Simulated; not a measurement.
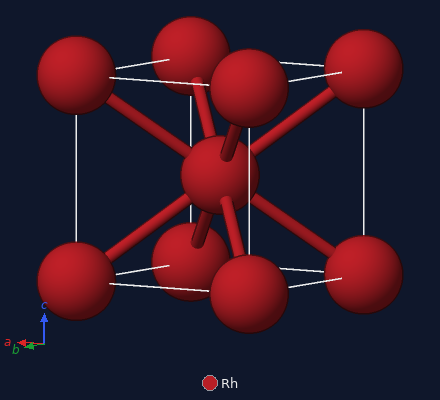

The structure; the drawing may span several cells.

Structure (in its standard cell), the end point of a relaxation with DFT, r2SCAN, plane waves (500 eV) with PAW, scalar-relativistic; the starting structure was generated, so it need not be a known form of this composition:

```
Rh
1.0
     3.05841    0.00000    0.00000
     0.00000    3.05841    0.00000
     0.00000    0.00000    3.05841
Rh
2
Direct
  0.00000 0.00000 0.00000
  0.50000 0.50000 0.50000
```

### Predict the [110] zone-axis pattern (200 kV, kinematic, B = 0.5 Å²).

The spots form a rectangular net whose two shortest vectors correspond to d = 2.16 Å and 1.53 Å, 90.0° apart. They are 1 -1 0 and 0 0 2. The pattern has symmetry 2mm. The lattice centring (I) removes all reflections that break h + k + l = 2n.

Strongest reflections with d > 0.80 Å, one of each family (|F|² from tabulated Gaussian fits of the electron scattering factors, times a small damping for the curvature of the Ewald sphere):

| hkl | d (Å) | I (strongest = 100) |
| --- | --- | --- |
| 1 -1 0 | 2.163 | 100 |
| 0 0 2 | 1.529 | 50 |
| 1 -1 2 | 1.249 | 30 |
| 2 -2 0 | 1.081 | 20 |
| 2 -2 2 | 0.883 | 10 |

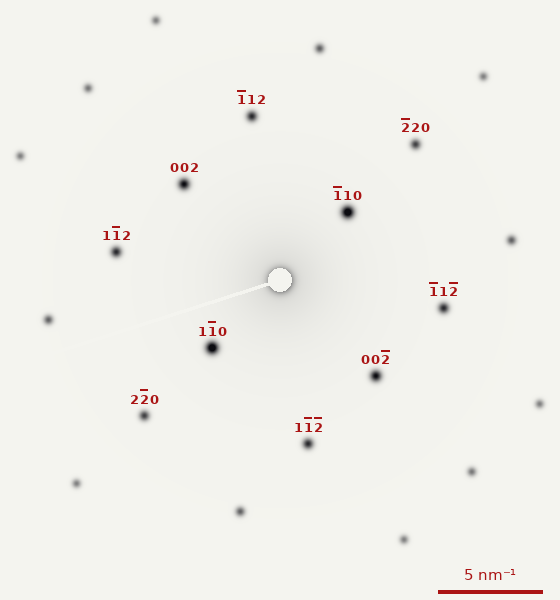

Calculated pattern, seen from the source side with [110] pointing towards the source.

Cost: a run of the r2SCAN relaxation behind this took 16 s of wall time on 2 threads of Arm Neoverse V2, with a peak memory of 0.34 GiB. Command: `dft run input.yaml --threads 2 --pin off --max-ram 6144MiB --backend cpu --events-out ev --progress --plain --runs-dir out`. The host was shared, so the time is rough. The program was a development build.
